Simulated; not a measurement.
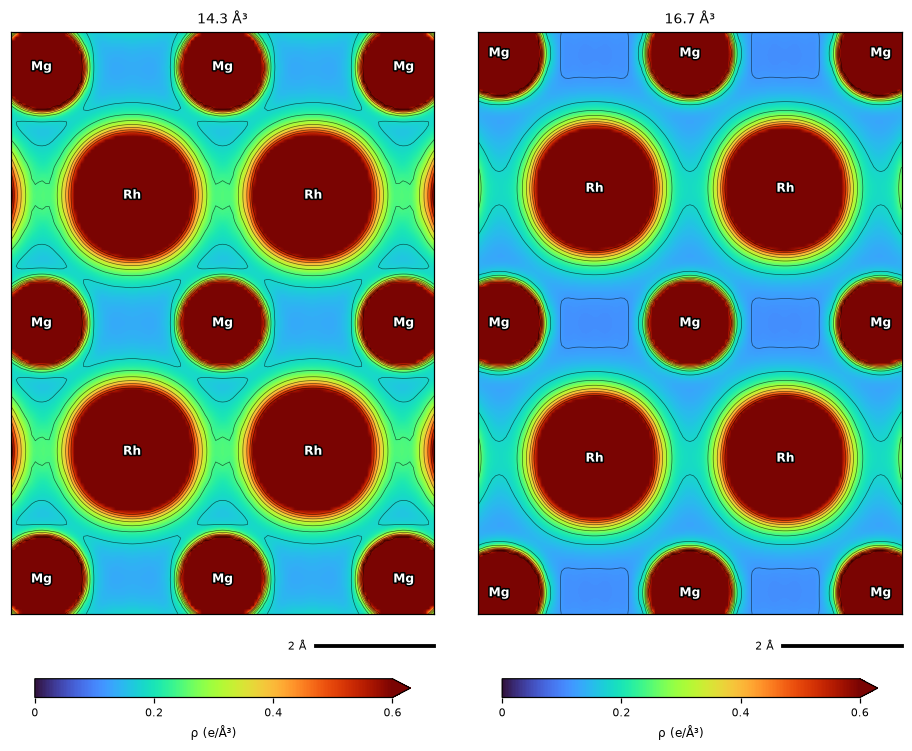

MgRh. The valence electron density of cells scaled evenly to different volumes (given per atom above each panel), on the (011̄) plane of each (indices in the axes of the cell below), at one length scale and on one colour scale.

A generated structure, not necessarily the stable one; computed without spin polarisation.

Method: DFT PBE, scalar-relativistic, plane waves, PAW.

Core electrons are frozen (PAW), and the valence fields are smoothed inside the atomic spheres.

The largest cell:

```
CELL_PARAMETERS angstrom
3.22265 0.00000 0.00000
0.00000 3.22265 0.00000
0.00000 0.00000 3.22265
ATOMIC_POSITIONS crystal
Mg 0.50000 0.50000 0.50000
Rh 0.00000 0.00000 0.00000
```

| volume (Å³/atom) | Mg–Rh contact in the plane (Å) | ρ at its midpoint (e/Å³) | pressure (GPa) | 
| --- | --- | --- | --- |
| 14.30 | 2.648 | 0.269 | 8.2 | 
| 15.21 | 2.704 | ? | ? | 
| 16.73 | 2.791 | 0.214 | −8.9 | 

Estimate the missing row, and compare with the calculation.

Over the known rows ln ρ falls by 1.60 per Å of Mg–Rh distance (the line through the two), which gives 0.246 e/Å³ at 2.704 Å; the calculation gives 0.246 e/Å³. For the pressure, a straight line in volume between the neighbouring rows gives 1.8 GPa; the calculation gives 0.0, lower because pressure rises ever faster on compression.

Wall-clock times with 2 atoms in the input: PBE single point (2 runs), 3 to 3.3 s each; PBE cell relaxation, 6.5 s. They ran on one thread of Intel Xeon at 2.7 GHz. Launch command: `dft run input.yaml --threads 1 --pin off --max-ram 2560MiB --backend cpu --events-out ev --progress --plain --runs-dir out`. Each time covers all that its run computed. The hosts were shared, and the program was a development build.
